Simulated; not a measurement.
AlN: geometry relaxation (part 2 of 2)

Continued. System: AlN (P6₃mc, 4 atoms in the cell). Method: DFT PBE, scalar-relativistic, plane waves, PAW, no spin polarisation; cutoff 420 eV, 9×9×6 k-mesh, Gaussian smearing of 0.02 eV. The structure was built on a prototype by a generator; it need not be a known phase.

Geometry of the input (Å; fractional positions):
```
3.0886  0.0000  0.0000
-1.5443  2.6748  0.0000
0.0000  0.0000  5.0437
Al 0.0000  0.0000  0.0000
N  0.0000  0.0000  0.3750
Al 0.3333  0.6667  0.5000
N  0.3333  0.6667  0.8750
```

## The program's output, continued
```
SCF iter   1: F=—  HF=-1848.508206 eV  |F-HF|=—  |Δ(HF+E_count)|=         —  Δρ=1.21e-5  dr2=1.66e-8  ethr=1.02e-8  ⟨swp⟩=3.0  Hψ=5588  notcnv=0
preconditioner: auto → none  [insulator: Δε(μ)=4.034 eV  Ē_g=12.986 eV  σ=0.020 eV  W_gap=1.00  n_scr=2 (ndim 8)  ℏωp=22.8 eV  f_vac=0.000  D(μ)=0.00/eV (n_scr^D=0)  ε∞_Penn≈4.1]
SCF iter   2: F=—  HF=-1848.507969 eV  |F-HF|=—  |Δ(HF+E_count)|=   2.37e-4  Δρ=5.89e-6  dr2=4.80e-9  ethr=1.04e-10  ⟨swp⟩=3.1  Hψ=1145  notcnv=0
SCF iter   3: F=—  HF=-1848.507969 eV  |F-HF|=—  |Δ(HF+E_count)|=   3.23e-9  Δρ=3.67e-6  dr2=1.37e-9  ethr=3.00e-11  ⟨swp⟩=1.0  Hψ=582  notcnv=0
iter 4 did not close the SCF: its close was put off for the readings that it lacked (scf_convergence_deferred on its scf_iter line)
SCF iter   4: F=-1848.507969 eV  HF=-1848.507969 eV  |F-HF|=4.55e-13  |Δ(HF+E_count)|=   2.76e-9  Δρ=3.99e-7  dr2=3.33e-11  ethr=8.54e-12  ⟨swp⟩=2.1  Hψ=904  notcnv=0
iter 5 did not close the SCF: its close was put off for the readings that it lacked (scf_convergence_deferred on its scf_iter line)
SCF iter   5: F=-1848.507969 eV  HF=-1848.507969 eV  |F-HF|=2.27e-13  |Δ(HF+E_count)|=  1.36e-12  Δρ=1.76e-7  dr2=7.00e-12  ethr=1.00e-12  ⟨swp⟩=1.0  Hψ=576  notcnv=0
iter 6 did not close the SCF: its close was put off for the readings that it lacked (scf_convergence_deferred on its scf_iter line)
SCF iter   6: F=-1848.507969 eV  HF=-1848.507969 eV  |F-HF|=6.82e-13  |Δ(HF+E_count)|=  1.14e-12  Δρ=4.76e-8  dr2=4.09e-13  ethr=1.00e-12  ⟨swp⟩=1.0  Hψ=576  notcnv=0
iter 7 did not close the SCF: its close was put off for the readings that it lacked (scf_convergence_deferred on its scf_iter line)
SCF iter   7: F=-1848.507969 eV  HF=-1848.507969 eV  |F-HF|=2.27e-13  |Δ(HF+E_count)|=  2.27e-13  Δρ=1.86e-8  dr2=6.56e-14  ethr=1.00e-12  ⟨swp⟩=1.0  Hψ=576  notcnv=0
SCF iter   8: F=-1848.507969 eV  HF=-1848.507969 eV  |F-HF|=0.00e0  |Δ(HF+E_count)|=  2.27e-13  Δρ=6.40e-9  dr2=7.48e-15  ethr=1.00e-12  ⟨swp⟩=2.0  Hψ=1728  notcnv=0
SCF 7 converged in 8 iterations: F = -1848.507969 eV  dr2 = 7.48e-15
relax step   7: F+E_penalty+E_count = -1848.50796914 eV  Δ(F+E_penalty+E_count) = -2.128e-4 eV  max|allowed force component| = 1.637e-5 eV/Å  Δτ_max = 0.0000 Å  P = +0.004 GPa  Ω = 42.581 Å³  stress off target by 7.71e-3 GPa  SCF on the basis re-selected at this cell (its energy is not comparable with the rows above)  (8 SCF iters)
```

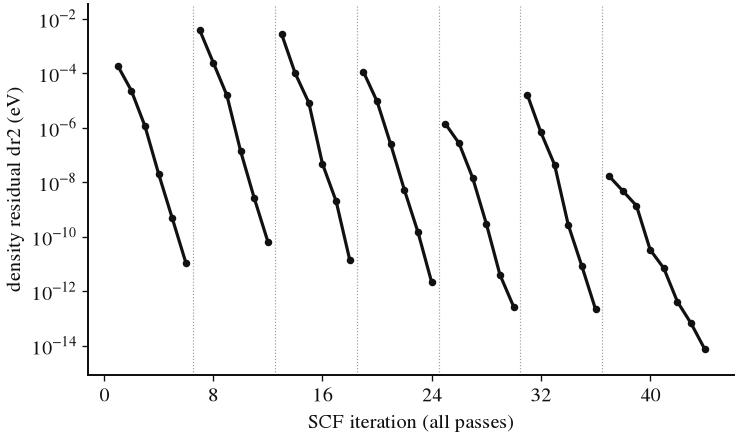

Fig. 1: Convergence of the self-consistent field: density residual dr2 against the SCF iteration. The dotted lines part the SCF passes of the relaxation: geometry steps, rejected trials and re-solves on a re-selected basis. The 7 passes take 6 to 8 iterations each, 44 in all.

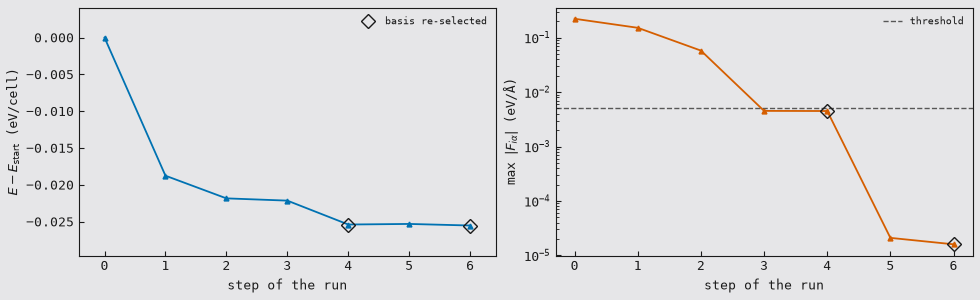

Fig. 2: Progress of the relaxation, step by step (the first geometry is step 0 here and step 1 in the log).

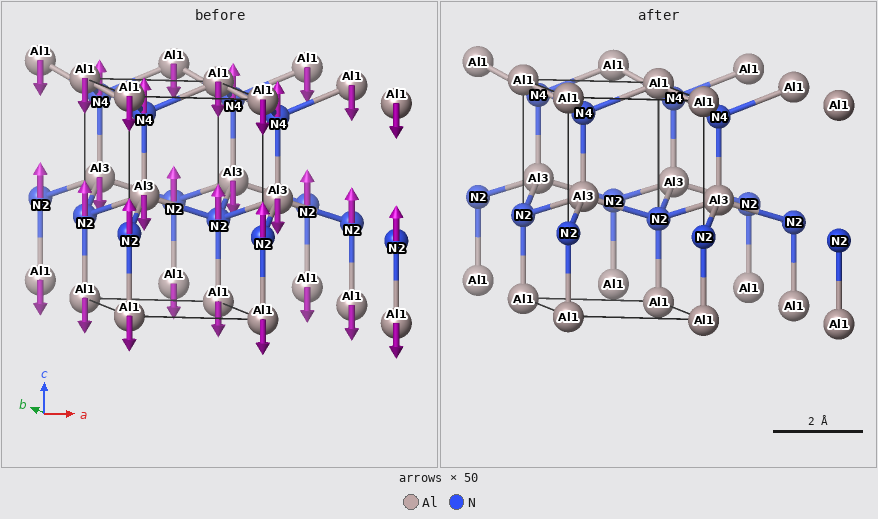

Fig. 3: Before (left) and after (right) the relaxation, at one scale (ball-and-stick view of the cell of the calculation, repeated 2 × 2 × 1, seen slightly off an axis). The pink arrows give the displacements (without the part carried along by the change of the cell), magnified 50 times. After 4 geometry steps the energy has fallen by 25.3 meV per cell of the calculation. The largest force component goes from 0.22 to under 0.0001 eV/Å. The pressure goes from 4.57 to 0.00 GPa. The largest moves relative to the cell, 0.016 Å, are those of Al1, N2, Al3 and N4. Largest moves by element: N 0.016 Å, Al 0.016 Å. Cell: a = b 3.089 → 3.130 Å (+1.3 %), c 5.044 → 5.018 Å (−0.5 %). Volume +2.2 %. Among the contacts that change: Al1–N2 1.891 → 1.915 Å, Al1–N4 1.891 → 1.902 Å. The space group stays P6_3mc (No. 186). The energy change given includes the shifts at the re-selections in mid-walk, which come without any move. A last SCF at the same geometry on a re-selected plane-wave basis shifts the energy by −0.2 meV per cell of the calculation. (Atoms are counted from 1 in the order of the input.)

```
basis re-selected at this cell: Δ(F+E_penalty+E_count) = -2.128e-4 eV, ΔP = +0.003 GPa vs the last step (what re-selecting the basis moved, of the pressure what is left beyond the Pulay correction that the steps carried, after the strain that the cell walked since its last selection, with what the two solves' SCF thresholds leave and, on support functions, any second-order correction that the steps lacked; it is no measure of the basis error at this ecutwfc). This SCF's stress stands 7.71e-3 GPa from its target on what of the cell is left free (relax.cell.stress_tol is 5.00e-2 GPa) and its largest allowed force component is 1.64e-5 eV/Å (relax.f_tol is 5.00e-3 eV/Å): within both
SCF converged after 8 iterations
Free energy (F): -1848.507969 eV
Harris-Foulkes:  -1848.507969 eV  (|F-HF|=0.00e0)
Internal energy: -1848.507969 eV  (E = F + TS)
E sigma→0 (E₀):  -1848.507969 eV
Fermi energy:    8.959983 eV
--- Per-component energies (eV) ---
  E_band       = 27.852600
  E_kinetic    = 317.319173
  E_local      = -451.608829  (includes V_loc(G=0)·N_el)
  E_nonlocal   = 110.505195
  E_hartree    = 156.641972
  E_xc         = -203.249509
  E_vxc        = -215.379287  (∫ρ·V_xc dr)
  E_paw        = -1190.067121  (= ΣΔE_a)
  E_vpaw       = -46.267790  (= ΣTr[D̂ρ^β])
  E_aug_tail   = 0.000195  (compensation charges beyond the density's cutoff)
  E_ewald      = -588.049045
  E_smearing   = -0.000000  (= −TS)
  E_closure    = 0.000000  (closes the sum)
  Σ components = -1848.507969   (vs F -1848.507969, Δ=0.00e0)
--- Forces (eV/Å), atoms counted from 1 ---
  atom   1  Al    -0.00000000     0.00000000    -0.00001013
  atom   2  N      0.00000000     0.00000000     0.00002262
  atom   3  Al     0.00000000     0.00000000    -0.00001013
  atom   4  N     -0.00000000     0.00000000     0.00002262
  max |Σ_I F_I| component: 2.50e-5 eV/Å
--- Stress (GPa, compression-positive) ---
        0.007713      -0.000000       0.000000
       -0.000000       0.007713       0.000000
        0.000000      -0.000000      -0.004260
  P = ⅓ Tr σ = 0.0037 GPa (0.037 kbar)
--- Band table (eV; the first three rows and the last of 48) ---
  k-point 0: bands = ["-8.1119", "-6.0343", "1.0471", "6.1012", "6.1012", "6.7405", "6.7405", "6.9430", "10.9770", "13.4569", "17.3958", "17.9791"]
  k-point 1: bands = ["-8.0083", "-6.2330", "1.4070", "6.1415", "6.1415", "6.3399", "6.6956", "6.6956", "11.4785", "13.5215", "17.2229", "17.9493"]
  k-point 2: bands = ["-7.7083", "-6.7081", "2.3551", "5.0609", "6.2542", "6.2542", "6.5739", "6.5739", "12.4377", "13.5765", "16.9484", "17.9329"]
  k-point 47: bands = ["-5.6435", "-5.6435", "2.1738", "2.1738", "3.1645", "3.1645", "6.1569", "6.1569", "14.2967", "14.2967", "14.6569", "14.6569"]
--- Relaxed structure (5 steps of the walk, 5 accepted, 2 SCFs on fresh bases) ---
  F+E_penalty+E_count = -1848.50796914 eV   max|allowed force component| = 1.637e-5 eV/Å   (the final SCF, on the basis selected at the relaxed cell)
  cell:  # Å, volume = 42.5810 Å³
    - [3.1301886377090185, 2.92559059429452e-7, -4.4802285188474263e-26]
    - [-1.565094572218087, 2.7108227326138854, -4.151334556312338e-19]
    - [9.339678708372468e-35, -7.827832075412254e-19, 5.018161370974301]
  atoms:
    - { symbol: Al, position: [3.243848760003312e-17, -2.3015681279199687e-17, -0.0032663242225516214] }
    - { symbol: N, position: [3.232452244549454e-17, -2.3243611551378614e-17, 0.3782663242225516] }
    - { symbol: Al, position: [0.33333333333333337, 0.6666666666666665, 0.4967336757774483] }
    - { symbol: N, position: [0.33333333333333337, 0.6666666666666665, 0.8782663242225514] }
```

## Trajectory as extended XYZ (Å, eV, eV/Å), 7 frames, from step=1 to step=7
```
4
Lattice="3.0886 0.0000 0.0000 -1.5443 2.6748 0.0000 0.0000 0.0000 5.0437" Properties=species:S:1:pos:R:3:forces:R:3 step=1 energy=-1848.48244 pressure_GPa=4.57
Al    0.0000    0.0000    0.0000    0.0000   0.0000  -0.2219
N     0.0000    0.0000    1.8914    0.0000   0.0000   0.2218
Al    0.0000    1.7832    2.5219    0.0000   0.0000  -0.2219
N     0.0000    1.7832    4.4133    0.0000   0.0000   0.2218
4
Lattice="3.1159 0.0000 0.0000 -1.5580 2.6985 0.0000 0.0000 0.0000 5.0114" Properties=species:S:1:pos:R:3:forces:R:3 step=2 energy=-1848.50120 pressure_GPa=2.08
Al    0.0000    0.0000   -0.0091    0.0000   0.0000  -0.1515
N     0.0000    0.0000    1.8884    0.0000   0.0000   0.1515
Al    0.0000    1.7990    2.4966    0.0000   0.0000  -0.1515
N     0.0000    1.7990    4.3940    0.0000   0.0000   0.1515
4
Lattice="3.1293 0.0000 0.0000 -1.5647 2.7101 0.0000 0.0000 0.0000 5.0183" Properties=species:S:1:pos:R:3:forces:R:3 step=3 energy=-1848.50428 pressure_GPa=-0.01
Al    0.0000    0.0000   -0.0139    0.0000   0.0000  -0.0578
N     0.0000    0.0000    1.8957    0.0000   0.0000   0.0578
Al    0.0000    1.8067    2.4953    0.0000   0.0000  -0.0578
N     0.0000    1.8067    4.4049    0.0000   0.0000   0.0578
4
Lattice="3.1289 0.0000 0.0000 -1.5644 2.7097 0.0000 0.0000 0.0000 5.0184" Properties=species:S:1:pos:R:3:forces:R:3 step=4 energy=-1848.50459 pressure_GPa=0.03
Al    0.0000    0.0000   -0.0164    0.0000   0.0000   0.0045
N     0.0000    0.0000    1.8983    0.0000   0.0000  -0.0045
Al    0.0000    1.8065    2.4928    0.0000   0.0000   0.0045
N     0.0000    1.8065    4.4075    0.0000   0.0000  -0.0045
4
Lattice="3.1289 0.0000 0.0000 -1.5644 2.7097 0.0000 0.0000 0.0000 5.0184" Properties=species:S:1:pos:R:3:forces:R:3 step=5 energy=-1848.50783 pressure_GPa=0.16
Al    0.0000    0.0000   -0.0164    0.0000   0.0000   0.0045
N     0.0000    0.0000    1.8983    0.0000   0.0000  -0.0045
Al    0.0000    1.8065    2.4928    0.0000   0.0000   0.0045
N     0.0000    1.8065    4.4075    0.0000   0.0000  -0.0045
4
Lattice="3.1302 0.0000 0.0000 -1.5651 2.7108 0.0000 0.0000 0.0000 5.0182" Properties=species:S:1:pos:R:3:forces:R:3 step=6 energy=-1848.50776 pressure_GPa=0.00
Al    0.0000    0.0000   -0.0164    0.0000   0.0000   0.0000
N     0.0000    0.0000    1.8982    0.0000   0.0000   0.0000
Al    0.0000    1.8072    2.4927    0.0000   0.0000   0.0000
N     0.0000    1.8072    4.4073    0.0000   0.0000   0.0000
4
Lattice="3.1302 0.0000 0.0000 -1.5651 2.7108 0.0000 0.0000 0.0000 5.0182" Properties=species:S:1:pos:R:3:forces:R:3 step=7 energy=-1848.50797 pressure_GPa=0.00
Al    0.0000    0.0000   -0.0164    0.0000   0.0000   0.0000
N     0.0000    0.0000    1.8982    0.0000   0.0000   0.0000
Al    0.0000    1.8072    2.4927    0.0000   0.0000   0.0000
N     0.0000    1.8072    4.4073    0.0000   0.0000   0.0000
```

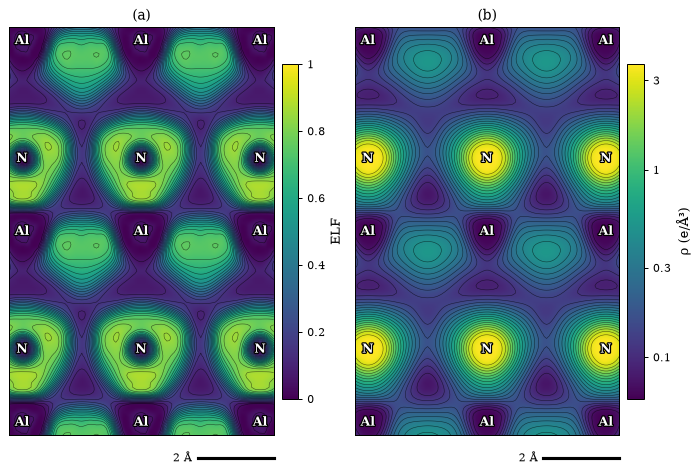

Fig. 4: (a) electron localisation function; (b) valence charge density (pseudo) on the (100) plane of the conventional cell. Atoms in the plane: Al and N. Al–N (1.91 Å): ρ is about 0.66 e/Å³ halfway; the ELF is about 0.85 at the midpoint. Away from the nuclei the density in this plane falls to 0.08 e/Å³ at its lowest. The fields are those of the smooth PAW valence density.

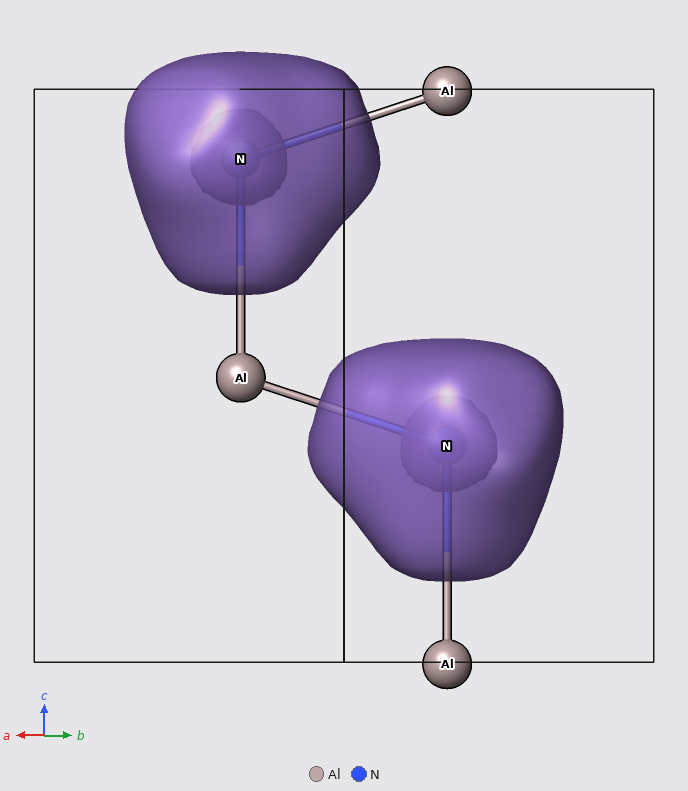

Fig. 5: Isosurface of the ELF at 0.65 (purple), seen along [110]. Only the valence region is drawn (cores and ρ < 0.01 e/Å³ removed). Sticks mark near contacts. The outline is the cell set on symmetry axes. Profiles from the grid: Al–N (1.90 Å): the ELF peaks at about 0.90 between the atoms (a polar covalent bond).

## Key numbers

| quantity | value |
| --- | --- |
| outcome | converged |
| space group (tolerance 0.01 Å) | P6₃mc (186) |
| electrons treated | 16 |
| free energy | −1848.5080 eV |
| Fermi energy | 8.960 eV |
| gap on the k-point mesh | 4.03 eV |
| pressure | 0.00 GPa |
| final volume | 42.58 Å³ |
| largest force (length of the vector) at the end | under 0.001 eV/Å |
| final cell | a = 3.130 Å, b = 3.130 Å, c = 5.018 Å, α = 90.00°, β = 90.00°, γ = 120.00° |
| wall time | 11 s |
| peak memory | 0.39 GiB |
